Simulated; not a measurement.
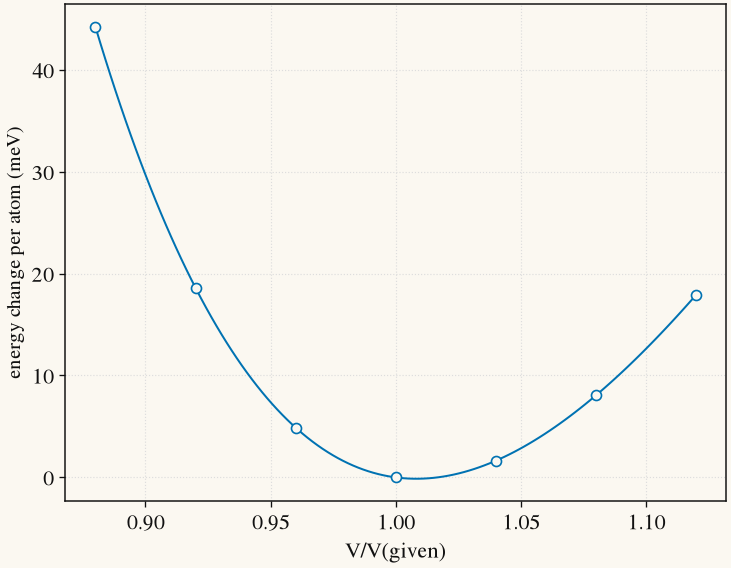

Plotted: energy change per atom against V/V(given).

Method: plane-wave DFT, scalar-relativistic PAW made under PBE with cores redone for the functional, no dispersion; the given relaxed cell is scaled uniformly, energy at zero smearing counts from the unscaled cell, pressure at the given Fermi-Dirac smearing is positive in compression. Level: RPBE, no spin polarisation.

> For which of these solids was it computed?
A. Cd, Im-3m (No. 229), 25.0 Å³/atom
B. Sc, P6_3/mmc (No. 194), 25.7 Å³/atom
C. Cr, Pm-3m (No. 221), 13.1 Å³/atom

A, Cd: energy change per atom from 0.00 meV to 44.26 meV, V0 25.18 Å³/atom, B0 24.6 GPa. The others give: Sc, energy change per atom from 0.00 meV to 62.70 meV, V0 25.63 Å³/atom, B0 49.1 GPa; Cr, energy change per atom from 0 meV to 134 meV, V0 13.15 Å³/atom, B0 174 GPa.

For Cr, limits of the calculation: held non-magnetic: a magnetic state may lie lower.

Cost: 21 timed runs behind this (RPBE equation of state) needed 0.6 to 5.7 s of wall time each (median 1.1 s), on 2 threads (processor not recorded). The program was a development build.
